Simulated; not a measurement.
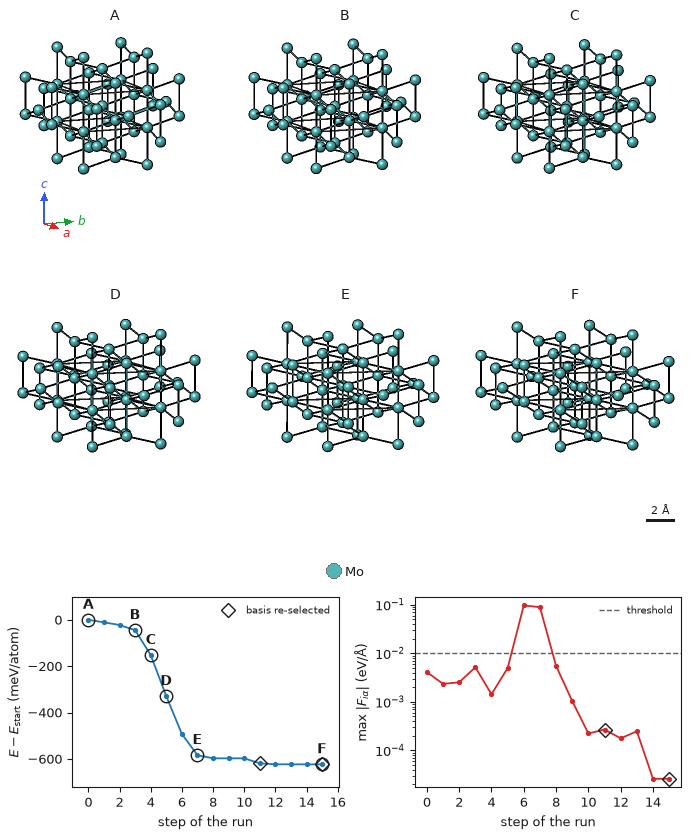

Frames of a relaxation of solid Mo (a generated structure, set up in I4_1/amd), marked on the history of the run. Style: ball-and-stick. Shown: the conventional cell (2 times the calculation's cell), slightly off an axis. Lengths and directions refer to the drawn axes.

Phase: beta-Sn type.

Computed with an electronic-structure code, DFT, PBE, plane waves (420 eV) with PAW, scalar-relativistic. Settings: plane-wave cutoff 420 eV; k-point mesh 13 × 13 × 9; occupations fermi dirac; smearing width 0.1 eV; no spin polarisation; cell and atoms relaxed; force threshold 0.01 eV/Å; at most 60 steps.

**Describe the path.**

The atoms keep their places relative to the cell (all moves are under 0.005 Å). The volume changes by −1.8 %, with a = b 4.931 → 5.227 Å (+6.0 %), c 2.692 → 2.653 Å (−1.5 %), γ 90.0° → 62.5°. Near-neighbour distances that change, for instance: Mo–Mo 3.738 → 3.019 Å, Mo–Mo 2.556 → 2.696 Å, Mo–Mo 2.692 → 2.653 Å. Among the angles between lasting bonds that change: Mo–Mo–Mo 94.0° → 68.1°, Mo–Mo–Mo 94.0° → 119.6°, Mo–Mo–Mo 149.5° → 151.5°. The space group (tolerance 0.01 Å) goes from I4_1/amd (No. 141) to Fddd (No. 70). Over 13 accepted moves (15 points after the start) the energy falls by 623 meV per atom. The largest force component goes from 0.0041 to under 0.0001 eV/Å. Pressure: 7.11 GPa at the start and 0.00 GPa at the end. The SCF was repeated twice at an unchanged geometry on a basis and grid sized afresh for the cell, which shifted the energy by 21.7 meV per atom at most. Energy changes below include the shifts from bases selected anew. From step 0 to 3: volume +2.9 %, energy −44.6 meV per atom. From step 3 to 4: volume −1.1 %, energy −107 meV per atom. From step 4 to 5: volume −1.5 %, energy −177 meV per atom. From step 5 to 7: volume −3.2 %, energy −254 meV per atom. From step 7 to 15: volume +1.2 %, energy −39.7 meV per atom.

| step | E − E(0), meV/atom | largest force component, eV/Å | pressure, GPa | volume, Å³/atom | note |
| --- | --- | --- | --- | --- | --- |
| 0 | 0.00 | 0.0041 | 7.11 | 16.367 |  |
| 1 | -10.63 | 0.0023 | -6.32 | 17.458 |  |
| 2 | -22.12 | 0.0025 | -1.16 | 16.987 |  |
| 3 | -44.60 | 0.0052 | 0.34 | 16.840 |  |
| 4 | -152.02 | 0.0014 | 1.25 | 16.650 |  |
| 5 | -329.37 | 0.0049 | 1.73 | 16.399 |  |
| 6 | -492.71 | 0.0968 | -1.77 | 16.395 |  |
| 7 | -583.64 | 0.0890 | 3.00 | 15.881 |  |
| 8 | -597.32 | 0.0055 | -0.25 | 15.987 |  |
| 9 | -597.36 | 0.0010 | 0.03 | 15.971 |  |
| 10 | -597.36 | 0.0002 | 0.00 | 15.973 |  |
| 11 | -619.08 | 0.0003 | 1.91 | 15.973 | same geometry, new basis |
| 12 | -623.02 | 0.0002 | 0.41 | 16.055 |  |
| 13 | -623.31 | 0.0002 | 0.01 | 16.077 |  |
| 14 | -623.31 | 0.0000 | 0.00 | 16.077 |  |
| 15 | -623.34 | 0.0000 | 0.00 | 16.077 | same geometry, new basis |

The PBE relaxation behind this (2 atoms in its input) needed 4.5 min on one thread of Intel Xeon Platinum 8259CL (Skylake/Cascade Lake). The command was `dft run input.yaml --threads 1 --pin off --max-ram 3584MiB --backend cpu --events-out ev --progress --plain --runs-dir out`. The host was shared, and the program was a development build.
